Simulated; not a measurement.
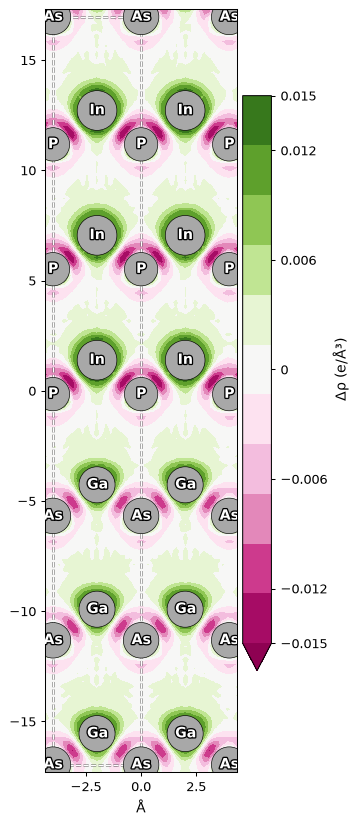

InGa₃As₂P₂ (interface cell). Difference of the valence pseudo-densities of two functionals at the same geometry, on the (100) plane of the calculation cell: PBEsol less r2SCAN.

Both computed with an electronic-structure code (plane waves, PAW), on the same k-point mesh. Grey discs cover the atomic cores.

> Where does the change of functional move the electrons?

Against r2SCAN, PBEsol gives less density around As (−0.004 e/Å³ on average at 1.0 Å from the nucleus), more density around Ga (+0.007 e/Å³ on average at 1.0 Å from the nucleus), less density around P (−0.007 e/Å³ on average at 0.9 Å from the nucleus), more density around In (+0.010 e/Å³ on average at 1.1 Å from the nucleus) and a change of −0.011 e/Å³ at the midpoint of Ga–As and −0.007 e/Å³ at the midpoint of In–P.

Wall time of the runs with 24 atoms in the input: r2SCAN single point, 36 s; PBEsol relaxation, 67 s. They ran on 4 threads of AMD EPYC 7R13 (Zen 3). Each time covers all that its run computed. The hosts were shared, and the program was a development build.
